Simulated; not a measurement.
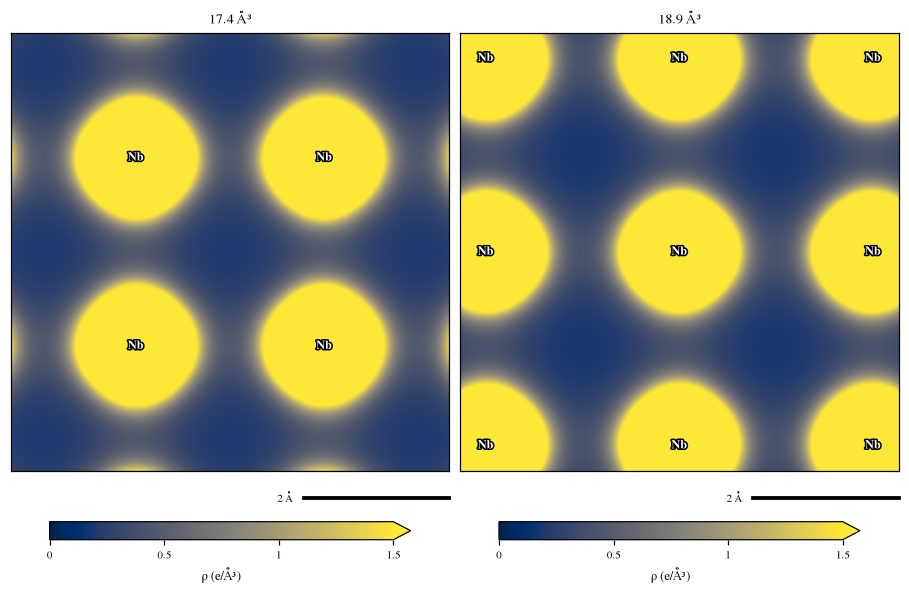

Nb. The valence electron density of cells scaled evenly to different volumes (given per atom above each panel), on the (010) plane of each (indices in the axes of the cell below), at one length scale and on one colour scale.

A generated structure, not necessarily the stable one; computed without spin polarisation.

Computed with DFT, LDA (PW92), plane waves (420 eV) with PAW, scalar-relativistic.

In a PAW calculation such maps are meaningful between the atoms, not at the nuclei.

The largest cell:

```cif
data_structure
_symmetry_space_group_name_H-M 'P 1'
_symmetry_Int_Tables_number 1
_cell_length_a 2.6656
_cell_length_b 2.6656
_cell_length_c 2.6656
_cell_angle_alpha 90.000
_cell_angle_beta 90.000
_cell_angle_gamma 90.000
_cell_volume 18.94
loop_
_atom_site_label
_atom_site_type_symbol
_atom_site_fract_x
_atom_site_fract_y
_atom_site_fract_z
_atom_site_occupancy
Nb1 Nb 0.00000 0.00000 0.00000 1
```

| volume (Å³/atom) | Nb–Nb contact in the plane (Å) | ρ at its midpoint (e/Å³) | 
| --- | --- | --- |
| 17.43 | 2.593 | 0.468 | 
| 18.18 | 2.630 | ? | 
| 18.94 | 2.666 | 0.418 | 

Question: Estimate the missing row, and compare with the calculation.

Answer: Over the known rows ln ρ falls by 1.55 per Å of Nb–Nb distance (the line through the two), which gives 0.442 e/Å³ at 2.630 Å; the calculation gives 0.442 e/Å³.

Time and hardware: 3 timed runs behind this took 0.92 to 1.8 s of wall time each, on 2 threads of Arm Neoverse V1. The hosts were shared, so the times are rough. The program was a development build.
